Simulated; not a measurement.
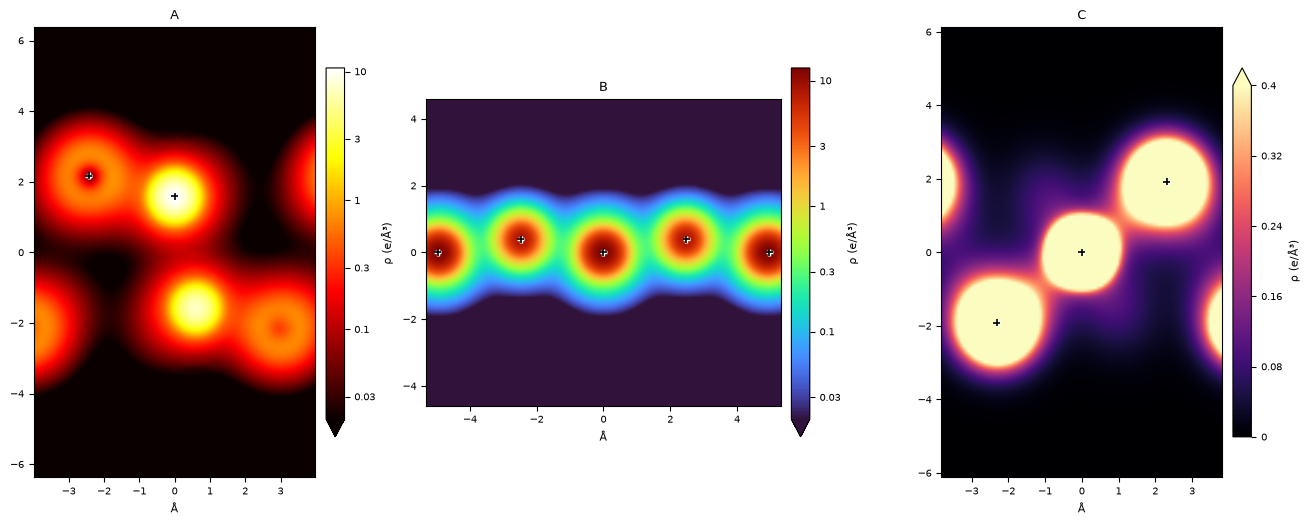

The valence charge density (pseudo) of 3 systems, each on a plane through atoms (crosses mark nuclei in the plane).

Theory: DFT PBE+D3(BJ), scalar-relativistic, plane waves, PAW.

System 1: InP (slab), the (110) plane of the calculation cell, a cut from vacuum to vacuum. A point of a scan over the structure, not its minimum; PAW files of the earlier set (soft_1).

```yaml
crystal:
  lattice:
    - [4.20278, 0.00000, 0.00000]
    - [-2.10139, 3.63972, 0.00000]
    - [0.00000, 0.00000, 18.50848]
  atoms:
    - { symbol: In, position: [0.33333, 0.66667, 0.27464] }
    - { symbol: P, position: [0.66667, 0.33333, 0.24313] }
    - { symbol: In, position: [0.16667, 0.66667, 0.44621] }
    - { symbol: P, position: [0.83333, 0.00000, 0.47774] }
```

System 2: HfTe₂ (slab), the (110) plane of the calculation cell, a cut from vacuum to vacuum. A point of a scan over the structure, not its minimum; not relaxed (largest force 1.4 eV/Å); PAW files of the earlier set (soft_1).

```yaml
crystal:
  lattice:
    - [4.00900, 0.00000, 0.00000]
    - [-2.00450, 3.47190, 0.00000]
    - [0.00000, 0.00000, 32.00000]
  atoms:
    - { symbol: Hf, position: [0.00000, 0.00000, 0.50000] }
    - { symbol: Te, position: [0.33333, 0.66667, 0.55998] }
    - { symbol: Te, position: [0.66667, 0.33333, 0.44002] }
```

System 3: SnO (slab), the (100) plane of the calculation cell, a cut from vacuum to vacuum. A point of a scan over the structure, not its minimum; not relaxed (largest force 0.3 eV/Å); PAW files of the earlier set (soft_1).

### Which map belongs to which system?

Panel A is system 1, InP: the plane holds In and P. In–P (2.50 Å): ρ is about 0.48 e/Å³ halfway. Panel B is system 3, SnO: the plane holds Sn and O. Sn–O (2.51 Å): ρ is about 0.29 e/Å³ halfway. Panel C is system 2, HfTe₂: the plane holds Hf and Te. Hf–Te (3.01 Å): the density is about 0.3 e/Å³ at the midpoint.

Wall-clock times: PBE+D3(BJ) single point (2 runs, 3 to 4 atoms), 27 to 28 s each; PBE+D3(BJ) relaxation (4 atoms), 2.6 min. They ran on one thread of Arm Neoverse V2. Launch command: `dft run input.yaml --threads 1 --pin off --max-ram 3072MiB --backend cpu --events-out ev --progress --plain --runs-dir out`. This isn't a like-for-like benchmark. The hosts were shared, and the program was a development build.
